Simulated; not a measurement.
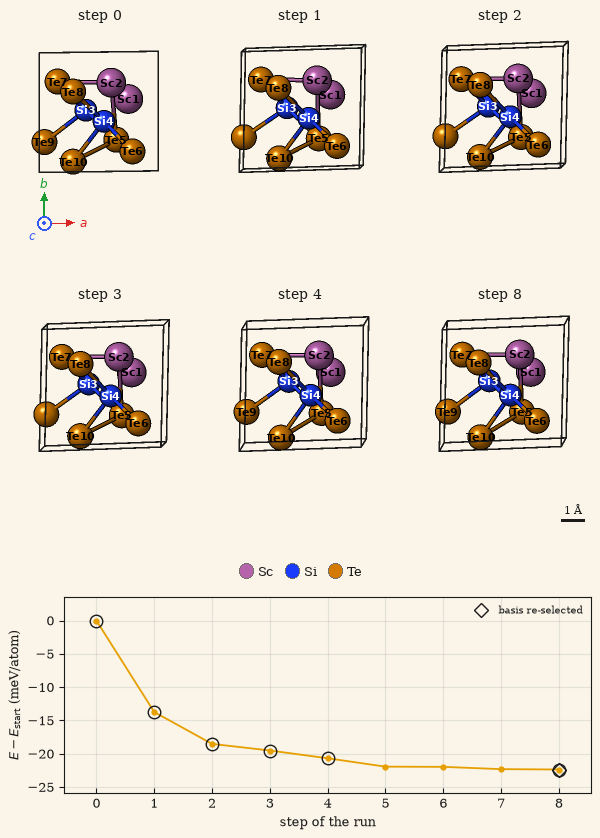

Frames of a relaxation of solid ScSiTe₃ (a generated structure, set up in P1) (coarse preliminary run), marked on the history of the run. The picture is a ball-and-stick view of the cell of the calculation, seen along the c axis.

The calculation used DFT PBE, scalar-relativistic, plane waves, PAW. Set-up: plane-wave cutoff 420 eV; k-point mesh 4 × 4 × 2; occupations gaussian; smearing width 0.1 eV; no spin polarisation; cell and atoms relaxed; force threshold 0.04 eV/Å; at most 70 steps.

### What happens along the run?

The atom that moves furthest relative to the cell is Te9 (0.32 Å roughly along [1 3 0]). Largest moves by element: Te 0.32 Å, Si 0.20 Å, Sc 0.14 Å. The drawn cell changes as follows: a 5.357 → 5.504 Å (+2.7 %), b 5.358 → 5.474 Å (+2.2 %), c 11.408 → 11.147 Å (−2.3 %), α 84.4° → 80.7°, β 82.3° → 80.4°, γ 88.5° → 85.3°; the volume changes by +1.0 %. Near-neighbour distances that change, for instance: Te8–Te9 3.719 → 3.373 Å, Te8–Te10 3.367 → 3.066 Å, Sc1–Te6 3.179 → 2.942 Å, Sc1–Te9 3.025 → 2.938 Å. Bond angles that change, for instance: Sc1–Te6–Sc1 126.4° → 139.1°, Te6–Sc1–Te6 126.4° → 139.1°, Te6–Sc1–Te9 138.1° → 127.6°. The space group stays P1 (No. 1). The energy falls by 22.4 meV per atom in 7 accepted moves (8 points after the start). Largest force component: 0.23 eV/Å at the start, 0.018 eV/Å at the end. The pressure goes from −0.31 to −0.01 GPa. The SCF was repeated once at an unchanged geometry on a basis and grid sized afresh for the cell, which shifted the energy by 0.1 meV per atom at most. From step 0 to 1: Te9 moves most (0.19 Å), volume −0.9 %, energy −13.7 meV per atom. From step 1 to 2: Te10 moves most (0.08 Å), volume +1.6 %, energy −4.8 meV per atom. From step 2 to 3: Si3 moves most (0.05 Å), volume +0.3 %, energy −1.0 meV per atom. From step 3 to 4: Te10 moves most (0.19 Å), volume −0.3 %, energy −1.2 meV per atom. From step 4 to 8: Te9 moves most (0.07 Å), volume +0.4 %, energy −1.7 meV per atom.

```csv
step,"E − E(0), meV/atom","largest force component, eV/Å","pressure, GPa","volume, Å³/atom",note
0,0.00,0.2340,-0.31,32.290,
1,-13.73,0.3060,0.72,32.006,
2,-18.52,0.0941,-0.03,32.527,
3,-19.51,0.0798,-0.12,32.621,
4,-20.68,0.2012,0.18,32.507,
5,-21.93,0.0553,-0.02,32.624,
6,-21.96,0.0647,-0.05,32.657,
7,-22.31,0.0182,-0.01,32.627,
8,-22.36,0.0183,-0.01,32.627,"same geometry, new basis"
```

The PBE cell relaxation behind this (10 atoms in its input) took 5.9 min of wall time on one thread of Arm Neoverse V2, with a peak memory of 0.71 GiB. Launch command: `dft run input.yaml --threads 1 --pin off --max-ram 2560MiB --backend cpu --events-out ev --progress --plain --runs-dir out`. The host was shared, so the time is rough. The program was a development build.
